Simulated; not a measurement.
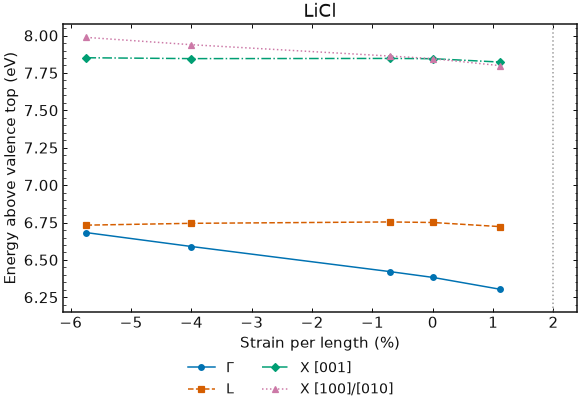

Lowest conduction level at each named k point, counted from the valence-band top at Γ. One run is left out (dotted line).

System: rocksalt LiCl, space group Fm-3m (No. 225), 2 atoms in the primitive cell, relaxed with r2SCAN; unstrained, cubic a = 5.112 Å. The cell is strained along z with the other two lengths held; symmetry fixes the atoms. Points keep the names of the unstrained cell; those that the strain makes unlike carry their directions on the cubic axes x, y, z. Computed with an electronic-structure code: PBE, built-in PAW set, no spin polarisation, no spin-orbit coupling, 8×8×8 k mesh, 420 eV cutoff.

```
 strain  Γ (eV)  L (eV)  X [001] (eV)  X [100]/[010] (eV)
−5.74 %    6.68    6.73          7.85                7.99
   −4 %    6.59    6.74          7.85                7.94
−0.71 %    6.42    6.75          7.85                7.86
    0 %    6.38    6.75          7.85                7.85
+1.12 %    6.30    6.72          7.82                7.80
```

**What does the missing run, at +2 %, give?**

Fits through the other points give 6.27 eV at Γ (a straight line), 6.71 eV at L (a parabola), 7.83 eV at X [001] (a straight line) and 7.79 eV at X [100]/[010] (a straight line). The run itself gives 6.24, 6.70, 7.80 and 7.76 eV, within 0.03 eV of the estimates.

**How does the strain split the X points of the conduction band?**

Unstrained, the X points are equivalent. At −5.74 % the lowest conduction level is 7.85 eV at X [001] and 7.99 eV at X [100]/[010] above the valence top, a splitting of 0.14 eV, or 24 meV for each 1 % of strain on average. There the second empty level at X [001] has come within 0.03 eV of the first, so the two cross near this strain.

The strain splits the threefold valence top at Γ, and levels count from its highest part. LDA, GGA and most meta-GGA functionals understate gaps.

Run times: 6 timed runs behind this (PBE single point; inputs of 2 atoms) took 0.54 to 3 s of wall time each (median 0.62 s), on 2 to 4 threads of various Arm Neoverse processors (where recorded). Some hosts were shared, and the program was a development build.
